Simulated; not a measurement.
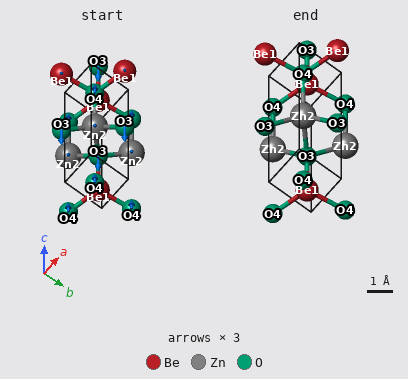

The structure of solid BeZnO₂ (a generated structure, set up in P3m1) before (left) and after (right) a relaxation, at one scale. The blue arrows give the displacements (the part carried along by the change of the cell is left out), magnified 3 times.

The picture is a ball-and-stick view of the cell of the calculation, seen from a free direction.

All numbers below come from DFT, PBE, plane waves, PAW. Settings: plane-wave cutoff 420 eV; k-point mesh 12 × 12 × 6; occupations fermi dirac; smearing width 0.02 eV; no spin polarisation; cell and atoms relaxed; force threshold 0.005 eV/Å.

### Describe what moved and what it gained.

The energy falls by 1991 meV per atom in 13 accepted moves (16 points after the start). The largest force component goes from 13 to 0.0048 eV/Å. Pressure: 223.08 GPa at the start and −0.01 GPa at the end. The SCF was repeated 3 times at an unchanged geometry on a basis and grid sized afresh for the cell, which shifted the energy by 98.9 meV per atom at most. O3 moves most relative to the cell: 0.24 Å along −c. Largest moves by element: O 0.24 Å, Zn 0.05 Å, Be 0.04 Å. The volume changes by +55.4 %, with a = b 2.589 → 2.966 Å (+14.6 %), c 4.227 → 5.004 Å (+18.4 %). Among the contacts that change: Zn2–O4 1.585 → 1.966 Å, Zn2–O3 1.585 → 1.941 Å, Be1–O4 1.585 → 1.792 Å, Be1–O3 1.585 → 1.595 Å. Bond angles that change, for instance: Zn2–O3–Zn2 109.5° → 99.6°, O3–Zn2–O3 109.5° → 99.6°, O3–Zn2–O4 109.5° → 118.1°. The space group stays P3m1 (No. 156).

Cost: the PBE relaxation behind this (4 atoms in its input) took 47 s of wall time on 2 threads of Arm Neoverse V1. Command: `dft run input.yaml --threads 2 --pin off --max-ram 2211MiB --backend cpu --events-out ev --progress --plain --runs-dir out`. The host was shared, and the program was a development build.
